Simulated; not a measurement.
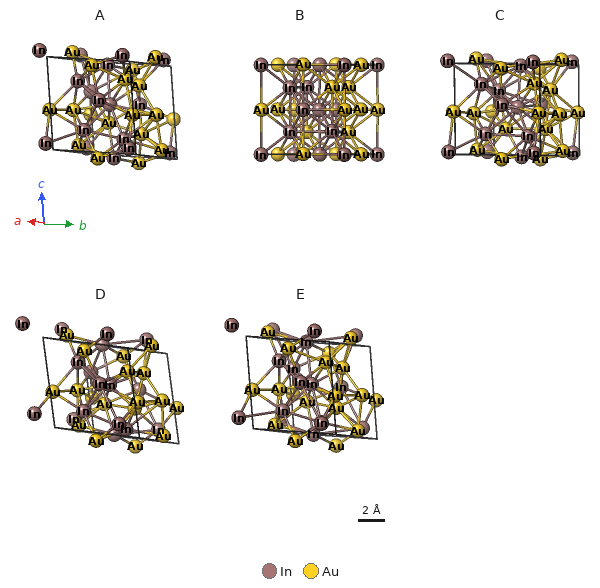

5 geometries from one relaxation of crystalline InAu (a generated structure, set up in P1) (coarse preliminary run), in shuffled order. The picture is a ball-and-stick view of the cell of the calculation, seen from a free direction.

Case: elements placed on the bcc lattice at random.

The calculation used DFT PBE, scalar-relativistic, plane waves, PAW. Set-up: plane-wave cutoff 420 eV; k-point mesh 2 × 2 × 2; occupations gaussian; smearing width 0.1 eV; mesh shifted by (0.5, 0.5, 0.5); no spin polarisation; cell and atoms relaxed; force threshold 0.04 eV/Å; at most 50 steps.

Q: Order the frames from highest to lowest energy.

A: B, C, A, E, D. They are steps 0, 6, 12, 19, 34, at +201 meV per atom, +82.0 meV per atom, +23.8 meV per atom, +11.6 meV per atom relative to the last. The atom that moves furthest relative to the cell is an In atom (2.10 Å along [1 −1 1]). Largest moves by element: In 2.10 Å, Au 1.34 Å. The drawn cell changes as follows: a 7.140 → 7.423 Å (+4.0 %), b 7.140 → 7.151 Å (+0.2 %), c 7.140 → 7.249 Å (+1.5 %), α 90.0° → 103.5°, β 90.0° → 82.3°, γ 90.0° → 97.4°; the volume changes by +1.3 %. Among the contacts that change: In–In 3.101 → 5.840 Å, Au–In 3.570 → 6.216 Å, In–In 5.902 → 3.452 Å, Au–In 3.606 → 5.548 Å. Bond angles that change, for instance: In–Au–In 179.4° → 114.3°, In–In–Au 179.4° → 119.3°, Au–In–Au 178.4° → 118.8°. The space group stays P1 (No. 1). The energy falls by 201 meV per atom in 29 accepted moves (34 points after the start). The largest force component goes from 0.64 to 0.021 eV/Å. Pressure: −3.61 GPa at the start and −0.11 GPa at the end. The line search rejected the trial steps at points 18, 28, 32 of the run, counted from 0. At 2 points the geometry stayed and the basis and grid were re-selected for the new cell (energy shift of 2.5 meV per atom at most each time).

Limits of the set-up: the k-point mesh may be coarse for a cell with partly filled bands.

Cost: the PBE cell relaxation behind this (16 atoms in its input) took 2.4 min (wall time) on 4 threads of Intel Xeon 6975P-C (Granite Rapids), with a peak memory of 1.4 GiB. Command: `dft run input.yaml --threads 4 --pin off --max-ram 9216MiB --backend cpu --events-out ev --progress --plain --runs-dir out`. The host was shared with other jobs. The program was a development build.
